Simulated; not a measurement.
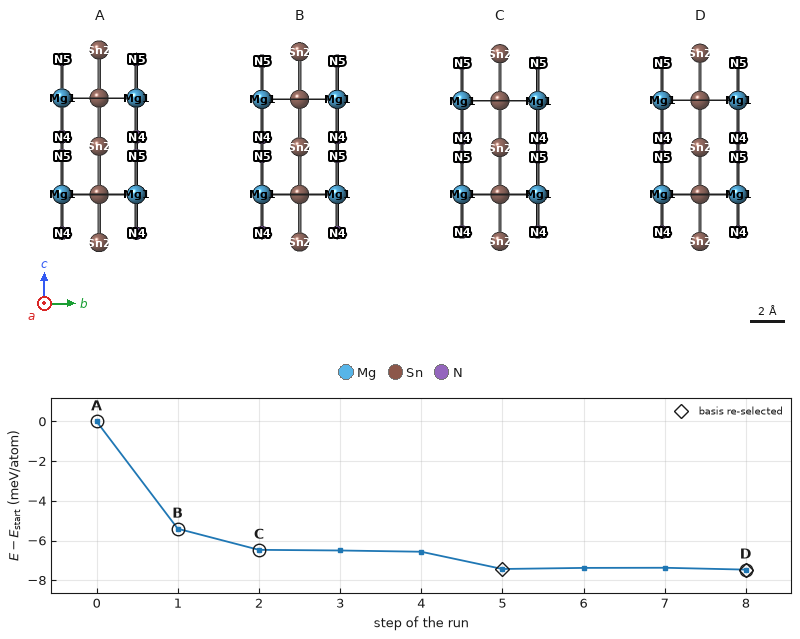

Frames of a relaxation of solid MgSn2N2 (a generated structure, set up in P4/mmm), marked on the history of the run. Style: ball-and-stick. Shown: the cell of the calculation, along the a axis.

The calculation used DFT PBE, scalar-relativistic, plane waves, PAW. Settings: plane-wave cutoff 420 eV; k-point mesh 8 × 8 × 8; occupations gaussian; smearing width 0.1 eV; no spin polarisation; cell and atoms relaxed; force threshold 0.01 eV/Å; at most 80 steps.

Describe the path.

Over 6 accepted moves (8 points after the start) the energy falls by 7.5 meV per atom. Largest force component: 0.34 eV/Å at the start, under 0.0001 eV/Å at the end. Pressure: −0.30 GPa at the start and 0.00 GPa at the end. The SCF was repeated twice at an unchanged geometry on a basis and grid sized afresh for the cell, which shifted the energy by 0.9 meV per atom at most. The largest moves relative to the cell, 0.010 Å, are those of N atoms. Sn and Mg stay in place. The drawn cell changes as follows: a = b 4.488 → 4.592 Å (+2.3 %), c 5.818 → 5.685 Å (−2.3 %); the volume changes by +2.3 %. Among the contacts that change: Sn–Sn 2.909 → 2.842 Å, Mg–N 2.338 → 2.275 Å, N–N 1.141 → 1.135 Å. The space group stays P4/mmm (No. 123). Energy changes below include the shifts from bases selected anew. From step 0 to 1: volume +1.4 %, energy −5.4 meV per atom. From step 1 to 2: volume +0.1 %, energy −1.1 meV per atom. From step 2 to 8: volume +0.7 %, energy −1.0 meV per atom.

| step | E − E(0), meV/atom | largest force component, eV/Å | pressure, GPa | volume, Å³/atom | note |
| --- | --- | --- | --- | --- | --- |
| 0 | 0.00 | 0.3352 | -0.30 | 23.438 |  |
| 1 | -5.41 | 0.1538 | -0.23 | 23.764 |  |
| 2 | -6.47 | 0.2254 | 0.32 | 23.797 |  |
| 3 | -6.50 | 0.0552 | -0.09 | 23.941 |  |
| 4 | -6.56 | 0.0011 | 0.00 | 23.888 |  |
| 5 | -7.43 | 0.0034 | 0.05 | 23.888 | same geometry, new basis |
| 6 | -7.38 | 0.0208 | 0.01 | 23.965 |  |
| 7 | -7.37 | 0.0001 | 0.00 | 23.972 |  |
| 8 | -7.47 | 0.0000 | 0.00 | 23.972 | same geometry, new basis |

Time and hardware: the PBE cell relaxation behind this (5 atoms in its input) took 2.3 min of wall time on one thread of Intel Xeon at 2.7 GHz, with a peak memory of 0.53 GiB. Launch command: `dft run input.yaml --threads 1 --pin off --max-ram 2560MiB --backend cpu --events-out ev --progress --plain --runs-dir out`. The host was shared, so the time is rough. The program was a development build.
